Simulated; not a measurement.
Optical-spectrum calculation of MgZnO$_{2}$

System: MgZnO$_{2}$ (4 atoms in the cell).
Method: DFT PBE, scalar-relativistic, plane waves, PAW, no spin polarisation.

The structure was made by a generator, so it may or may not be a known phase.

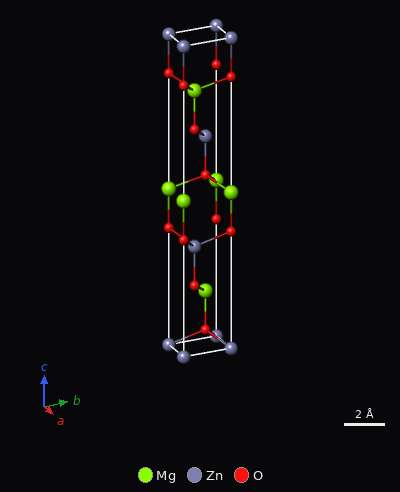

Fig. 1: The structure as given in the input (ball-and-stick view of the cell 3 times as large as that of the calculation, set on its symmetry axes, seen slightly off an axis).

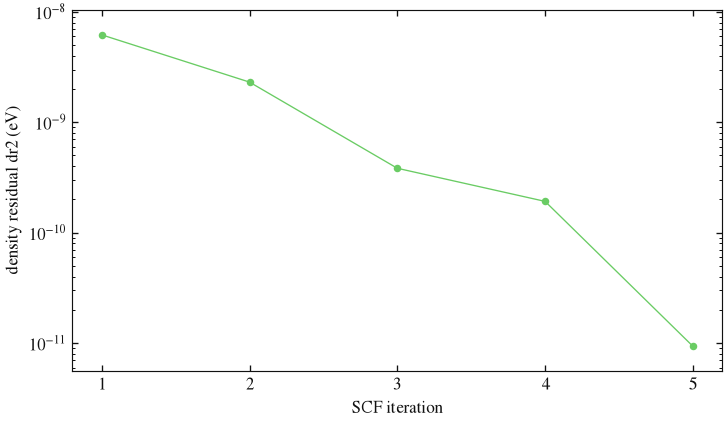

Fig. 2: Convergence of the self-consistent field: density residual dr2 against the SCF iteration. The residual falls at every step.

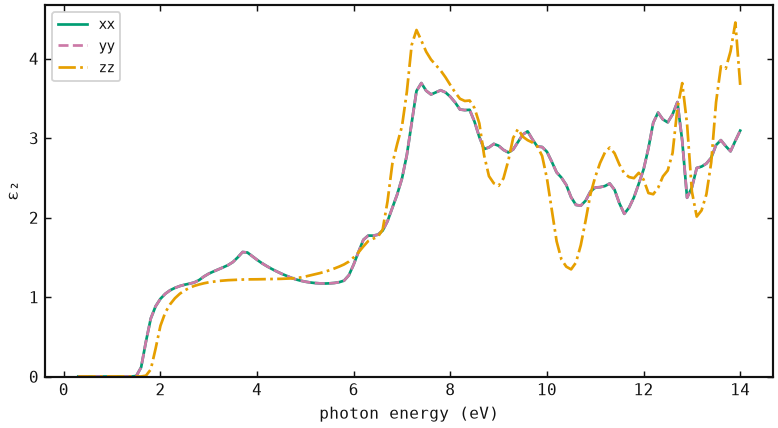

Fig. 3: Imaginary part of the dielectric function from interband transitions of independent particles. Its largest value, about 3.9 on average over the axes, is at 7.4 eV.

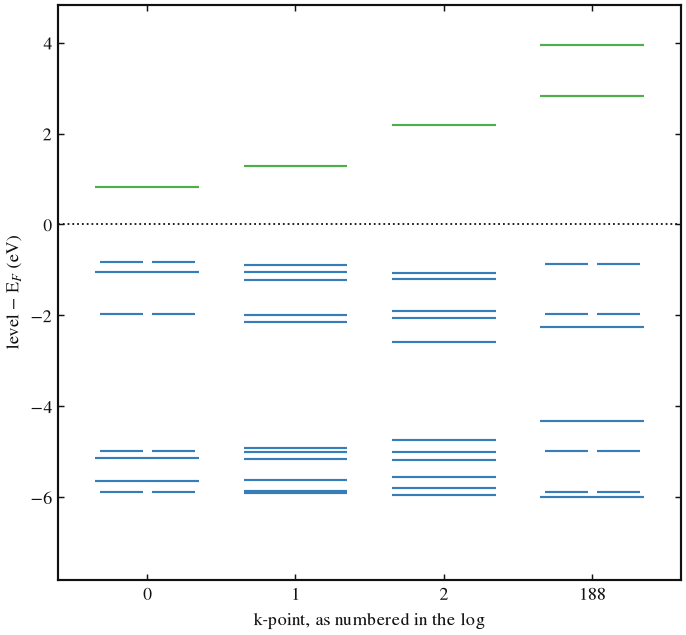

Fig. 4: Kohn–Sham levels near the Fermi level (dotted) at the few k-points that the log prints; levels within 0.02 eV of each other stand side by side. Among these points the highest filled and lowest empty levels are 1.64 eV apart, which is the gap on the mesh.

The input that produced these results follows, with the program's output.

**The input**
```yaml
crystal:
  lattice:
    - [1.634412322, 0.9436283941, 5.2985256572]
    - [-1.634412322, 0.9436283941, 5.2985256572]
    - [0.0, -1.8872567882, 5.2985256572]
  atoms:
    - { symbol: Mg, position: [0.4985980409, 0.4985980409, 0.4985980409] }
    - { symbol: Zn, position: [0.0008740613, 0.0008740613, 0.0008740613] }
    - { symbol: O, position: [0.1264318433, 0.1264318433, 0.1264318433] }
    - { symbol: O, position: [0.6240960545, 0.6240960545, 0.6240960545] }
basis:
  ecutwfc: 420
kpoints:
  mp_grid: { grid: [12, 12, 12] }
hamiltonian:
  xc: pbe
scf:
  occupations: { method: gaussian, width: 0.02 }
  n_extra_bands: 16
output:
  forces: false
  stress: false
  eigenvalues: true
  optics: { e_range: [0, 14], sigma: 0.1, nscf_kmesh: { grid: [18, 18, 18] } }
checkpoint:
  read: start.run
  write: ck
  compress: false
  write_wavefunctions: false
  write_every: 100000
```

Launch command:
```bash
dft run input.yaml --threads 1 --pin off --max-ram 2560MiB --backend cpu --events-out ev --progress --plain --runs-dir out
```

**Log**
```
Warning: checkpoint.read: basis.xc_grid differs: saved 2, current 1 (points along each axis for each point of the dense box; where the key is left out runs that use forces, runs that use the stress, dielectric runs by a finite field, finite-displacement phonons, runs of phonons.displacement_patterns under a GGA or a meta-GGA, phonons by method: dfpt, dielectric runs by the response, runs on support functions, runs on PAW files under a meta-GGA or a hybrid on one, runs at kind: all_electron or under a hybrid on a GGA, runs under a text's formulas of a gradient, and runs on PAW files that evaluate rPW86 or Becke's exchange or LYP's correlation can take a finer level, which can go by the root key accuracy; a number is taken as typed: the saved number, typed, holds this deck to the state's level, where the deck is accepted there); the SCF iterates at this deck's level from the saved density; a trajectory continued from that state goes on on another energy surface; basis.xc_grid: 2, typed and accepted, keeps it on the saved one
Warning: checkpoint.read: basis.fft_grid_basis: the saved state records [[1, -1, 0], [0, 1, 0], [0, -1, 1]]; without it this run's FFT boxes would lie on [[1, 0, -1], [0, 1, -1], [0, 0, 1]]; this run lays them on the saved basis, on which the saved density and orbitals are stored
scf.n_extra_bands = 16 over 17 filled bands (N_el = 34.0): the run solves 33 bands
Engine: dft, x86_64-unknown-linux-gnu
Pseudopotentials: kind: paw
Pseudopotential: Mg, paw, valence charge 10, recommended cutoff 420 eV (normal), Mg.paw
Pseudopotential: Zn, paw, valence charge 12, recommended cutoff 420 eV (normal), Zn.paw
Pseudopotential: O, paw, valence charge 6, recommended cutoff 420 eV (normal), O.paw
Functional definition: PBE
  parameter kappa = 0.804
  parameter beta = 0.06672455060314922
  exchange = pbe_x(kappa = kappa, mu = beta*pi^2/3)
  correlation = pbe_c(beta = beta)
Crystal: 4 atoms, lattice volume = 49.031 Å³
Basis set: ecut = 420 eV, 1001 PW (Γ), FFT grids on a1−a2, a2, −a2+a3
Bands: 33, of which v1, the nominal top of the filled ones, is band 17 counted from 1 (16 counted from 0)
Symmetry: 6 space group operations
Space group: R3m (ITA 160), of the structure as read, at distance tolerance 3.7e-5 Å
k-points: 189 of 1728 (time reversal used)
Non-local potential: Mg, projectors of the file, l = 0: 3, l = 1: 2, l = 2: 1
Non-local potential: Zn, projectors of the file, l = 0: 2, l = 1: 2, l = 2: 3, l = 3: 1
Non-local potential: O, projectors of the file, l = 0: 2, l = 1: 2, l = 2: 1
PAW form: soft (Blöchl's): semilocal exchange-correlation on the pseudo side does not see the compensation charge
PAW one-centre angular grid: Mg, 110 points (default); XC on 64 Gauss nodes
PAW one-centre angular grid: Zn, 590 points (default); XC on 64 Gauss nodes
PAW one-centre angular grid: O, 110 points (default); XC on 64 Gauss nodes
Initial density: read from a saved state, or passed on in memory by an earlier SCF of this step, an earlier step, the calling program or the single point that the run made first
Initial wavefunctions: pseudopotential atomic-orbital guess
Functional: x = pbe(κ = 0.804, μ = 0.2195149727645171), c = pbe(β = 0.06672455060314922)
iter 1 solved again at ethr=3.56e-8 eV; its pass at ethr=3.10e-3 eV (dr2=1.21e-5 eV) is discarded
SCF iter   1: F=—  HF=-6380.814606 eV  |F-HF|=—  |Δ(HF+E_count)|=         —  Δρ=6.01e-6  dr2=6.19e-9  ethr=3.56e-8  ⟨swp⟩=4.0  Hψ=50330  notcnv=0  defer=1
preconditioner: auto → none  [insulator: Δε(μ)=1.639 eV  Ē_g=21.000 eV  σ=0.020 eV  W_gap=1.00  n_scr=16 (ndim 8)  ℏωp=27.0 eV  f_vac=0.019  D(μ)=0.00/eV (n_scr^D=0)  ε∞_Penn≈2.7]
SCF iter   2: F=—  HF=-6380.814606 eV  |F-HF|=—  |Δ(HF+E_count)|=   2.38e-7  Δρ=3.55e-6  dr2=2.31e-9  ethr=1.82e-11  ⟨swp⟩=2.9  Hψ=10598  notcnv=0
SCF iter   3: F=—  HF=-6380.814606 eV  |F-HF|=—  |Δ(HF+E_count)|=  9.53e-10  Δρ=1.64e-6  dr2=3.83e-10  ethr=6.80e-12  ⟨swp⟩=2.0  Hψ=8309  notcnv=0
SCF iter   4: F=—  HF=-6380.814606 eV  |F-HF|=—  |Δ(HF+E_count)|=  6.98e-10  Δρ=8.86e-7  dr2=1.92e-10  ethr=1.13e-12  ⟨swp⟩=2.1  Hψ=8183  notcnv=0
SCF iter   5: F=-6380.814606 eV  HF=-6380.814606 eV  |F-HF|=1.91e-11  |Δ(HF+E_count)|=  1.37e-10  Δρ=2.26e-7  dr2=9.36e-12  ethr=1.00e-12  ⟨swp⟩=1.9  Hψ=16694  notcnv=0
SCF 1 converged in 5 iterations: F = -6380.814606 eV  dr2 = 9.36e-12
  greatest PAW one-centre occupation: 1.000 electrons in one spin orbital (limit 2), on the Mg atom at site 0 (counted from 0), in its partial waves of l = 0
NSCF: frozen V_eff on 580 k-points
Optics k sum: 0 of 580 k-points
Optics k sum: 29 of 580 k-points
Optics k sum: 58 of 580 k-points
Optics k sum: 87 of 580 k-points
Optics k sum: 116 of 580 k-points
Optics k sum: 145 of 580 k-points
Optics k sum: 174 of 580 k-points
Optics k sum: 203 of 580 k-points
Optics k sum: 232 of 580 k-points
Optics k sum: 261 of 580 k-points
Optics k sum: 290 of 580 k-points
Optics k sum: 319 of 580 k-points
Optics k sum: 348 of 580 k-points
Optics k sum: 377 of 580 k-points
Optics k sum: 406 of 580 k-points
Optics k sum: 435 of 580 k-points
Optics k sum: 464 of 580 k-points
Optics k sum: 493 of 580 k-points
Optics k sum: 522 of 580 k-points
Optics k sum: 551 of 580 k-points
Optics k sum: 580 of 580 k-points
Optics k sum: 0 of 580 k-points
Optics k sum: 29 of 580 k-points
Optics k sum: 58 of 580 k-points
Optics k sum: 87 of 580 k-points
Optics k sum: 116 of 580 k-points
Optics k sum: 145 of 580 k-points
Optics k sum: 174 of 580 k-points
Optics k sum: 203 of 580 k-points
Optics k sum: 232 of 580 k-points
Optics k sum: 261 of 580 k-points
Optics k sum: 290 of 580 k-points
Optics k sum: 319 of 580 k-points
Optics k sum: 348 of 580 k-points
Optics k sum: 377 of 580 k-points
Optics k sum: 406 of 580 k-points
Optics k sum: 435 of 580 k-points
Optics k sum: 464 of 580 k-points
Optics k sum: 493 of 580 k-points
Optics k sum: 522 of 580 k-points
Optics k sum: 551 of 580 k-points
Optics k sum: 580 of 580 k-points
NSCF: frozen V_eff on 1 k-points
NSCF: frozen V_eff on 1 k-points
NSCF: frozen V_eff on 1 k-points
SCF converged after 5 iterations
Free energy (F): -6380.814606 eV
Harris-Foulkes:  -6380.814606 eV  (|F-HF|=1.91e-11)
Internal energy: -6380.814606 eV  (E = F + TS)
E sigma→0 (E₀):  -6380.814606 eV
Fermi energy:    6.717894 eV
--- Per-component energies (eV) ---
  E_band       = -315.643608
  E_kinetic    = 558.569764
  E_local      = -3916.346726  (includes V_loc(G=0)·N_el)
  E_nonlocal   = 810.142505
  E_hartree    = 1505.819147
  E_xc         = -314.057859
  E_vxc        = -278.154371  (∫ρ·V_xc dr)
  E_paw        = -2439.800901  (= ΣΔE_a)
  E_vpaw       = -501.497600  (= ΣTr[D̂ρ^β])
  E_aug_tail   = 0.004521  (compensation charges beyond the density's cutoff)
  E_ewald      = -2585.145056
  E_smearing   = -0.000000  (= −TS)
  E_closure    = -0.000000  (closes the sum)
  Σ components = -6380.814606   (vs F -6380.814606, Δ=0.00e0)
--- Band table (eV; the first three rows and the last of 189) ---
  k-point 0: bands = ["-66.7088", "-33.4779", "-33.4554", "-33.4554", "-11.2511", "-10.5318", "0.8254", "0.8254", "1.0723", "1.5785", "1.7241", "1.7241", "4.7438", "4.7438", "5.6764", "5.8985", "5.8985", "7.5371", "12.7825", "14.2577", "18.9025", "18.9025", "20.6376", "20.7351", "20.7351", "23.3774", "25.6089", "25.6089", "25.6715", "25.6715", "25.7823", "27.0436", "27.5484"]
  k-point 1: bands = ["-66.7087", "-33.4777", "-33.4573", "-33.4558", "-11.2143", "-10.5160", "0.8055", "0.8501", "1.1013", "1.5610", "1.7225", "1.7920", "4.5622", "4.7194", "5.4889", "5.6626", "5.8336", "8.0012", "13.0235", "14.1943", "18.3515", "18.9725", "20.3223", "20.6445", "20.7599", "23.8371", "24.1350", "25.0889", "25.7226", "25.9389", "26.3790", "27.6905", "27.7992"]
  k-point 2: bands = ["-66.7084", "-33.4771", "-33.4624", "-33.4570", "-11.1110", "-10.4740", "0.7602", "0.9169", "1.1702", "1.5277", "1.7219", "1.9796", "4.1307", "4.6513", "4.8036", "5.5283", "5.6555", "8.9028", "13.5681", "14.0895", "17.3543", "19.1388", "19.4749", "20.4449", "20.8035", "22.2326", "24.3022", "24.9028", "25.8888", "26.6854", "26.9291", "28.4292", "29.2417"]
  k-point 188: bands = ["-66.7088", "-33.4779", "-33.4554", "-33.4554", "-11.0453", "-10.7604", "0.7307", "0.8241", "0.8241", "1.7326", "1.7326", "2.3895", "4.4705", "4.7592", "4.7592", "5.8565", "5.8565", "9.5393", "10.6712", "17.1916", "17.2671", "19.5361", "19.5361", "20.6412", "20.6412", "23.5852", "24.0388", "24.2437", "24.2437", "24.3857", "24.3857", "30.8203", "30.8203"]
```

**Key numbers**

- outcome: converged
- space group (tolerance 0.01 Å): R3m (160)
- electrons treated: 34
- free energy: −6380.8146 eV
- Fermi energy: 6.718 eV
- gap on the k-point mesh: 1.64 eV
- hardware: 1 thread of Intel Xeon @ 2.70GHz, 189 GiB of memory available, shared host
- wall time: 6.9 min
- peak memory: 1.8 GiB
